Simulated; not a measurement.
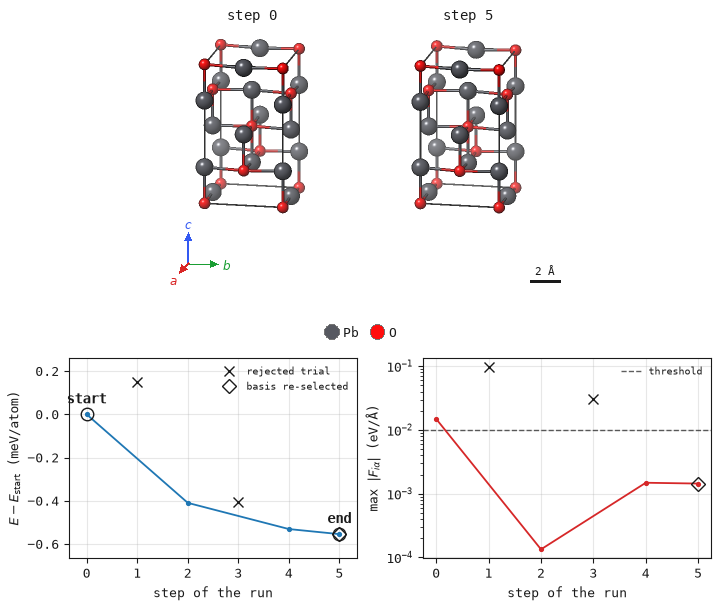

First and last geometry of a relaxation of crystalline Pb$_{2}$O (built on the anatase_141 type), with the history of the run. A ball-and-stick model of the conventional cell (2 times the calculation's cell), seen slightly off an axis. Lengths and directions refer to the drawn axes.

Case: anti-anatase type (I4_1/amd, No. 141).

Level of theory: DFT PBE, scalar-relativistic, plane waves, PAW. Set-up: plane-wave cutoff 420 eV; k-point mesh 10 × 10 × 10; occupations gaussian; smearing width 0.1 eV; no spin polarisation; cell and atoms relaxed; force threshold 0.01 eV/Å; at most 80 steps.

> What do the curves and the structures tell?

It converged. After 2 accepted moves (5 points after the start) the energy has fallen by 0.6 meV per atom. The largest force component goes from 0.015 to 0.0014 eV/Å. The pressure goes from −0.02 to −0.01 GPa. The line search rejected the trial steps at points 1, 3 of the run, counted from 0. At 1 point the geometry stayed and the basis and grid were re-selected for the new cell (energy shift of less than 0.05 meV per atom at most each time). The largest moves relative to the cell, 0.012 Å, are those of Pb atoms. O stays in place. Cell: a = b 5.333 → 5.358 Å (+0.5 %), c 9.576 → 9.477 Å (−1.0 %). Volume −0.1 %. Some distances before and after: O–Pb 2.495 → 2.481 Å, O–Pb 2.668 → 2.681 Å. The space group stays I4_1/amd (No. 141).

The PBE cell relaxation behind this (6 atoms in its input) took 3.1 min (wall time) on one thread of Arm Neoverse V2, with a peak memory of 0.68 GiB. Command: `dft run input.yaml --threads 1 --pin off --max-ram 2560MiB --backend cpu --events-out ev --progress --plain --runs-dir out`. The host was shared, so the time is rough. The program was a development build.
